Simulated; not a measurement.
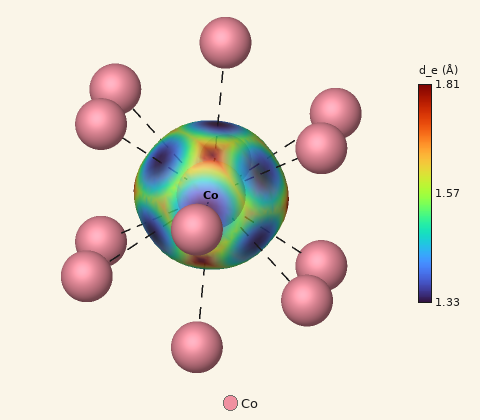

Hirshfeld surface computed for one Co atom in Co in space group Fm-3m, coloured by d_e. Dashed lines lead to the closest neighbours outside.

The surface is where the fragment's share of the procrystal density (the sum of the densities of spherically averaged neutral Hartree-Fock atoms) equals one half. d_i and d_e are the distances from the surface to the nearest nucleus inside and outside.

Origin of the cell: the input geometry of an electronic-structure calculation (not necessarily at equilibrium); the starting structure was generated, so it need not be a known form of this composition.

```yaml
crystal:
  lattice:
    - [3.51981, 0.00000, 0.00000]
    - [0.00000, 3.51981, 0.00000]
    - [0.00000, 0.00000, 3.51981]
  atoms:
    - { symbol: Co, position: [0.00000, 0.00000, 0.00000] }
    - { symbol: Co, position: [0.00000, 0.50000, 0.50000] }
    - { symbol: Co, position: [0.50000, 0.00000, 0.50000] }
    - { symbol: Co, position: [0.50000, 0.50000, 0.00000] }
```

What is the shortest distance from the fragment to an atom outside it?

Answer. Co–Co, 2.49 Å.

How is the surface shared among contacts (nearest atom inside ··· nearest atom outside)?

Answer. Co···Co 100 %. The surface faces 12 neighbours with more than 2 % of its area each: 12 Co.

Give the size and shape of the surface.

Answer. It encloses about 7.1 Å³, has an area of about 18 Å² and a globularity of 1.00 (1 for a sphere).

Run time: the PBE single point behind this took 18 s on 2 threads (processor not recorded). The program was a development build.
